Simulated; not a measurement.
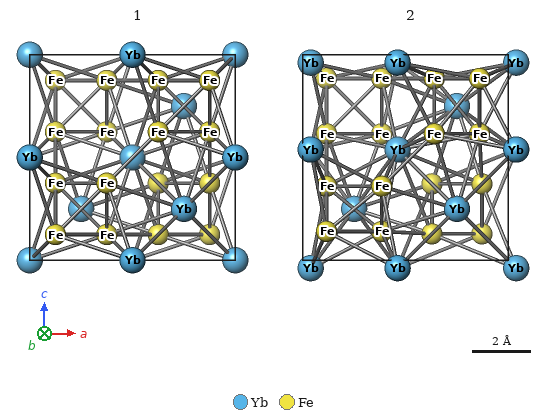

Two geometries of a defect cell of composition Yb7Fe16, drawn at one scale. One is the start of a relaxation, the other its converged end. A ball-and-stick model of the cell of the calculation (origin shifted), seen along the b axis.

Theory: DFT PBE, scalar-relativistic, plane waves, PAW. Set-up: plane-wave cutoff 420 eV; k-point mesh 3 × 3 × 3; occupations gaussian; smearing width 0.05 eV; collinear spin; atoms relaxed in a fixed cell; force threshold 0.03 eV/Å; at most 40 steps.

Question: Which one is relaxed?

Answer: Structure 2 is the relaxed one. The energy falls by 0.700 eV per cell of the calculation in 5 geometry steps. The largest force component goes from 0.47 to 0.0056 eV/Å. The largest moves, 0.48 Å, are those of Yb atoms. Largest moves by element: Yb 0.48 Å, Fe 0.14 Å. The lattice vectors keep their values. Some distances before and after: Fe–Yb 2.974 → 3.395 Å, Yb–Yb 3.106 → 3.297 Å, Fe–Fe 2.536 → 2.727 Å, Fe–Yb 2.974 → 2.847 Å.

Limits of the set-up: the periodic images lie only 7.2 Å apart, so the values are limited by the cell's size; 4f states are treated without a Hubbard U.

Timing: the PBE relaxation behind this (23 atoms in its input) took 5.2 min of wall time on 8 threads of Arm Neoverse V2, with a peak memory of 3.4 GiB. The command was `dft run input.yaml --threads 8 --pin off --max-ram 14336MiB --backend cpu --events-out ev --progress --plain --runs-dir out`. The host was shared, so the time is rough. The program was a development build.
